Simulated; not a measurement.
# What a change does: single-point calculation on BaF2

System: BaF2 (3 atoms in the cell).
Method of run A: DFT PBEsol, scalar-relativistic, plane waves, PAW, no spin polarisation.

Text and figures count atoms from 1; the logs count them from 0 in places.

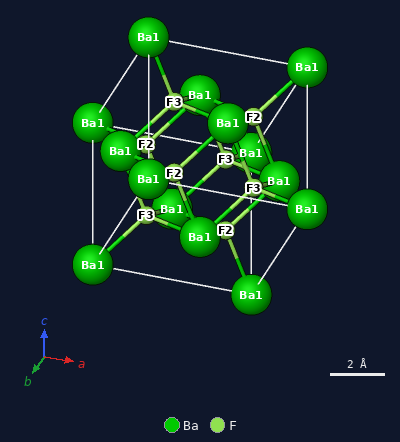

Figure 1. The structure as given in the input (ball-and-stick view of the cell 4 times as large as that of the calculation, set on its symmetry axes, seen at an oblique angle; atoms are numbered from 1 in the order of the input). An atom can appear more than once, as a periodic image. Near neighbours in the periodic cell (some may lie outside the picture): Ba has 8 F at 2.71 Å; F has 4 Ba at 2.71 Å.

**Input file, run A**
```yaml
crystal:
  lattice:
    - [0.0, 3.129950611, 3.129950611]
    - [3.129950611, 0.0, 3.129950611]
    - [3.129950611, 3.129950611, 0.0]
  atoms:
    - { symbol: Ba, position: [0.0, 0.0, 0.0] }
    - { symbol: F, position: [0.25, 0.25, 0.25] }
    - { symbol: F, position: [0.75, 0.75, 0.75] }
basis:
  ecutwfc: 420
  ecutrho_ratio: 4
kpoints:
  mp_grid: { grid: [10, 10, 10] }
hamiltonian:
  xc: pbesol
scf:
  occupations: { method: gaussian, width: 0.05 }
output:
  forces: true
  stress: true
  eigenvalues: true
```

Launched with:
```bash
dft run input.yaml --threads 4 --pin off --max-ram 8192MiB --backend cpu --events-out ev --progress --plain --runs-dir out
```

Hardware: 4 threads of Arm Neoverse V2, 24 GiB of memory available, shared host.

**Output, shortened to warnings, some set-up lines, iterations and results (run A)**
```
Basis set: ecut = 420 eV, 1243 PW (Γ), exchange–correlation on 60×60×60 points (8 copies of the dense FFT grid, shifted against one another)
Symmetry: 48 space group operations
k-points: 47 of 1000
Initial density: superposition of atomic densities (neutral atoms: chi_scale 0, normalization atom), corrected by the library's trained network
[...]
SCF iter   1: F=—  HF=-7469.597178 eV  |F-HF|=—  |Δ(HF+E_count)|=         —  Δρ=1.15e-2  dr2=5.21e-2  ethr=1.77e-3  ⟨swp⟩=7.7  Hψ=5205  notcnv=0
SCF iter   2: F=—  HF=-7469.586905 eV  |F-HF|=—  |Δ(HF+E_count)|=   1.03e-2  Δρ=6.58e-3  dr2=1.66e-2  ethr=2.17e-4  ⟨swp⟩=2.9  Hψ=1923  notcnv=0
SCF iter   3: F=—  HF=-7469.582254 eV  |F-HF|=—  |Δ(HF+E_count)|=   4.65e-3  Δρ=5.41e-4  dr2=1.10e-4  ethr=6.91e-5  ⟨swp⟩=2.0  Hψ=1262  notcnv=0
SCF iter   4: F=—  HF=-7469.582387 eV  |F-HF|=—  |Δ(HF+E_count)|=   1.33e-4  Δρ=3.25e-4  dr2=3.85e-5  ethr=4.60e-7  ⟨swp⟩=2.0  Hψ=1320  notcnv=0
SCF iter   5: F=—  HF=-7469.582406 eV  |F-HF|=—  |Δ(HF+E_count)|=   1.91e-5  Δρ=4.75e-5  dr2=8.02e-7  ethr=1.60e-7  ⟨swp⟩=2.0  Hψ=1034  notcnv=0
SCF iter   6: F=-7469.582406 eV  HF=-7469.582406 eV  |F-HF|=1.64e-8  |Δ(HF+E_count)|=   7.05e-8  Δρ=9.23e-6  dr2=2.56e-8  ethr=4.17e-10  ⟨swp⟩=7.3  Hψ=4655  notcnv=0
SCF 1 converged in 6 iterations: F = -7469.582406 eV  dr2 = 2.56e-8
SCF converged after 6 iterations
Free energy (F): -7469.582406 eV
Harris-Foulkes:  -7469.582406 eV  (|F-HF|=1.64e-8)
Internal energy: -7469.582406 eV  (E = F + TS)
E sigma→0 (E₀):  -7469.582406 eV
Fermi energy:    6.040513 eV
--- Per-component energies (eV) ---
  E_band       = -110.491736
  E_kinetic    = 581.027255
  E_local      = -1567.862690  (includes V_loc(G=0)·N_el)
  E_nonlocal   = 205.428816
  E_hartree    = 589.496446
  E_xc         = -325.452113
  E_vxc        = -340.048354  (∫ρ·V_xc dr)
  E_paw        = -5527.265787  (= ΣΔE_a)
  E_vpaw       = -168.027100  (= ΣTr[D̂ρ^β])
  E_aug_tail   = 0.004068  (compensation charges beyond the density's cutoff)
  E_ewald      = -1425.194719
  E_core_change = 0.236318  (= ΣΔE_core)
  E_smearing   = -0.000000  (= −TS)
  E_closure    = 0.000000  (closes the sum)
  Σ components = -7469.582406   (vs F -7469.582406, Δ=0.00e0)
--- Forces (eV/Å), atoms counted from 1 ---
  atom   1  Ba    -0.00000000    -0.00000000     0.00000000
  atom   2  F     -0.00000000     0.00000000    -0.00000000
  atom   3  F     -0.00000000     0.00000000     0.00000000
  max |Σ_I F_I| component: 1.39e-17 eV/Å
--- Stress (GPa, compression-positive) ---
       -3.173766       0.000000      -0.000000
       -0.000000      -3.173766      -0.000000
        0.000000       0.000000      -3.173766
  P = ⅓ Tr σ = -3.1738 GPa (-31.738 kbar)
```

For run B the input was changed thus:
```diff
-    - [0.0, 3.129950611, 3.129950611]
-    - [3.129950611, 0.0, 3.129950611]
-    - [3.129950611, 3.129950611, 0.0]
+    - [0.0, 3.1077181068, 3.1077181068]
+    - [3.1077181068, 0.0, 3.1077181068]
+    - [3.1077181068, 3.1077181068, 0.0]
```

Predict how the results change.

With the same functional and potentials, run B lies 7.2 meV per atom lower. The gap on the mesh goes from 6.58 to 6.67 eV. The pressure goes from −3.17 to −2.14 GPa. The volume per atom goes from 20.44 to 20.01 Å³. The cell is scaled evenly with the atoms at fixed fractional positions, so −ΔP/Δ ln V estimates the bulk modulus midway between the two volumes: about 49 GPa. The number of SCF iterations is the same. The plane waves at Γ go from 1243 to 1211.

**Output, shortened to warnings, some set-up lines, iterations and results (run B)**
```
Basis set: ecut = 420 eV, 1211 PW (Γ), exchange–correlation on 60×60×60 points (8 copies of the dense FFT grid, shifted against one another)
Symmetry: 48 space group operations
k-points: 47 of 1000
Initial density: superposition of atomic densities (neutral atoms: chi_scale 0, normalization atom), corrected by the library's trained network
[...]
SCF iter   1: F=—  HF=-7469.619413 eV  |F-HF|=—  |Δ(HF+E_count)|=         —  Δρ=1.18e-2  dr2=5.37e-2  ethr=1.77e-3  ⟨swp⟩=7.5  Hψ=5199  notcnv=0
SCF iter   2: F=—  HF=-7469.608767 eV  |F-HF|=—  |Δ(HF+E_count)|=   1.06e-2  Δρ=6.73e-3  dr2=1.68e-2  ethr=2.24e-4  ⟨swp⟩=3.0  Hψ=1924  notcnv=0
SCF iter   3: F=—  HF=-7469.604004 eV  |F-HF|=—  |Δ(HF+E_count)|=   4.76e-3  Δρ=5.28e-4  dr2=1.03e-4  ethr=7.02e-5  ⟨swp⟩=2.0  Hψ=1264  notcnv=0
SCF iter   4: F=—  HF=-7469.604111 eV  |F-HF|=—  |Δ(HF+E_count)|=   1.07e-4  Δρ=3.10e-4  dr2=3.30e-5  ethr=4.28e-7  ⟨swp⟩=2.0  Hψ=1276  notcnv=0
SCF iter   5: F=—  HF=-7469.604131 eV  |F-HF|=—  |Δ(HF+E_count)|=   1.92e-5  Δρ=3.77e-5  dr2=4.64e-7  ethr=1.37e-7  ⟨swp⟩=2.0  Hψ=1034  notcnv=0
SCF iter   6: F=-7469.604131 eV  HF=-7469.604131 eV  |F-HF|=1.06e-8  |Δ(HF+E_count)|=   7.93e-9  Δρ=8.14e-6  dr2=1.87e-8  ethr=4.17e-10  ⟨swp⟩=7.3  Hψ=4660  notcnv=0
SCF 1 converged in 6 iterations: F = -7469.604131 eV  dr2 = 1.87e-8
SCF converged after 6 iterations
Free energy (F): -7469.604131 eV
Harris-Foulkes:  -7469.604131 eV  (|F-HF|=1.06e-8)
Internal energy: -7469.604131 eV  (E = F + TS)
E sigma→0 (E₀):  -7469.604131 eV
Fermi energy:    6.275992 eV
--- Per-component energies (eV) ---
  E_band       = -105.698420
  E_kinetic    = 581.699243
  E_local      = -1552.854978  (includes V_loc(G=0)·N_el)
  E_nonlocal   = 205.527297
  E_hartree    = 584.206011
  E_xc         = -325.678948
  E_vxc        = -340.357384  (∫ρ·V_xc dr)
  E_paw        = -5527.352626  (= ΣΔE_a)
  E_vpaw       = -168.123155  (= ΣTr[D̂ρ^β])
  E_aug_tail   = 0.004063  (compensation charges beyond the density's cutoff)
  E_ewald      = -1435.390511
  E_core_change = 0.236318  (= ΣΔE_core)
  E_smearing   = -0.000000  (= −TS)
  E_closure    = 0.000000  (closes the sum)
  Σ components = -7469.604131   (vs F -7469.604131, Δ=0.00e0)
--- Forces (eV/Å), atoms counted from 1 ---
  atom   1  Ba    -0.00000000     0.00000000    -0.00000000
  atom   2  F      0.00000000    -0.00000000    -0.00000000
  atom   3  F     -0.00000000     0.00000000     0.00000000
  max |Σ_I F_I| component: 6.94e-18 eV/Å
--- Stress (GPa, compression-positive) ---
       -2.136511       0.000000       0.000000
        0.000000      -2.136511      -0.000000
       -0.000000       0.000000      -2.136511
  P = ⅓ Tr σ = -2.1365 GPa (-21.365 kbar)
```

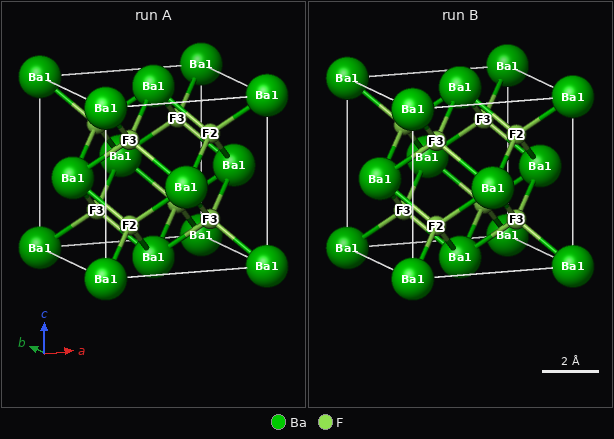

Figure 2. The two input geometries at one scale (ball-and-stick view of the cell 4 times as large as that of the calculation, set on its symmetry axes, seen slightly off an axis). No atom moves by more than 0.005 Å relative to the cell. Cell: a = b = c 6.260 → 6.215 Å (−0.7 %). Volume −2.1 %. Among the contacts that change: Ba1–F2 2.711 → 2.691 Å.

**The two runs side by side**

| quantity | run A | run B |
| --- | --- | --- |
| outcome | converged | converged |
| free energy per atom (eV) | −2489.8608 | −2489.8680 |
| gap on the mesh (eV) | 6.58 | 6.67 |
| pressure (GPa) | −3.17 | −2.14 |
| volume per atom (Å³) | 20.44 | 20.01 |
| largest force (eV/Å) | 0.000 | 0.000 |
| SCF iterations | 6 | 6 |
| irreducible k-points | 47 | 47 |
| plane waves at Γ | 1243 | 1211 |
| wall time (shared host) | 0.79 s | 0.71 s |
